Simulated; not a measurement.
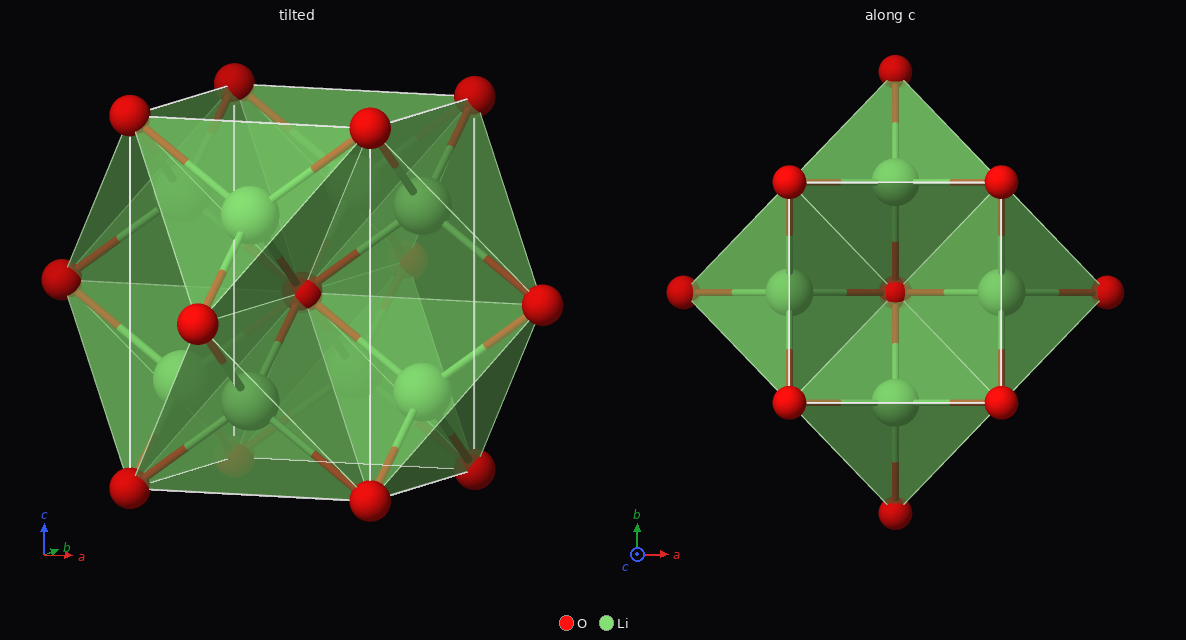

Shown here is a polyhedral view of the crystal, taken slightly off an axis and along the c axis. The lines enclose the conventional unit cell; boundary atoms appear with their images. Some atoms of the next cells are drawn as well.

Li₂O, space group Immm (No. 71), a = 3.169 Å, b = 3.298 Å, c = 4.573 Å, α = 90.00°, β = 90.00°, γ = 90.00°. Origin of the cell: a structure type filled with these elements by a generator (whether the compound takes this form wasn't checked). The cell was then strained or its atoms displaced on purpose. It was run through an electronic-structure code as a DFT input.

This one geometry was computed with an electronic-structure code (DFT, plane waves, PAW) at three levels of theory: PBE, HSE06 and r2SCAN. It was relaxed with r2SCAN and then strained.

### Which level gives the highest pressure at this volume, and what does that say about its equilibrium volume?

Highest: PBE (3.1 GPa), which points to the largest equilibrium volume. Lowest, with the smallest volume: HSE06 (-0.2 GPa) and r2SCAN (0.2 GPa). Levels within 0.5 GPa of each other can't be told apart.

### How does the band gap change with the level of theory?

PBE: a gap of 4.99 eV, indirect; r2SCAN: a gap of 5.71 eV, indirect; HSE06: a gap of 6.60 eV, indirect.

### Collect the results in a table.

| level | cutoff (eV) | k-mesh of the run's cell | gap (eV) | pressure (GPa) |
| --- | --- | --- | --- | --- |
| PBE | 420 | 10×10×10 | 4.99 | 3.1 |
| HSE06 | 420 | 6×6×6 | 6.60 | -0.2 |
| r2SCAN | 500 | 10×10×10 | 5.71 | 0.2 |

Gaps are taken on the k-mesh or band path of each run.

Wall times with 3 atoms in the input: PBE single point, 1.5 s; r2SCAN single point, 3.2 s; HSE06 single point, 24 s. They ran on 2 threads (processor not recorded). Launch command: `dft run input.yaml --threads 2 --pin off --max-ram 2211MiB --backend cpu --events-out ev --progress --plain --runs-dir out`. This isn't a like-for-like benchmark. The program was a development build.
